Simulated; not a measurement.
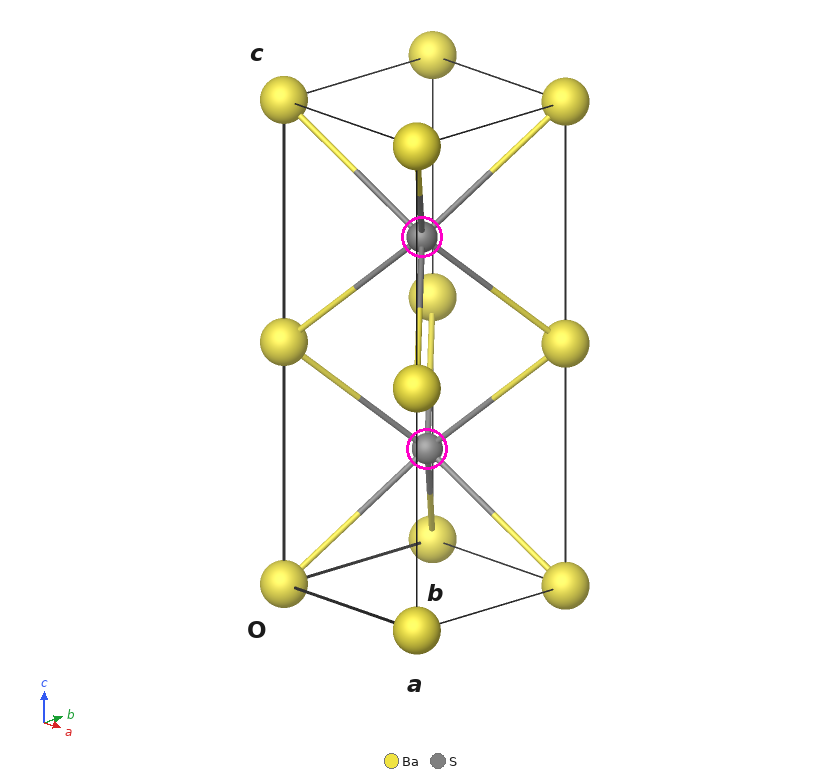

Crystal: BaS, coordinates from a relaxation at fixed volume with DFT PBEsol, scalar-relativistic, plane waves, PAW; the starting structure was generated, so it need not be a known form of this composition. One unit cell; the ringed atoms, with their copies on corners, edges and faces, form one crystallographic orbit. Symmetry computed with spglib at a tolerance of 0.002 Å; standard conventional cell.

a = 4.439 Å, b = 4.439 Å, c = 7.765 Å, α = 90.00°, β = 90.00°, γ = 120.00°; space group P6_3/mmc, No. 194.

Question: Which Wyckoff position do the ringed atoms fill?

Answer: S on 2c, site symmetry -6m2: 24 operations a cell over 12 that keep the site give 2 atoms, with 0 free parameters.

Question: List their coordinates.

Answer: (1/3, 2/3, 1/4); (2/3, 1/3, 3/4).

The PBEsol fixed-volume relaxation behind this (4 atoms in its input) needed 6.2 s (wall time) on 4 threads (processor not recorded). The program was a development build.
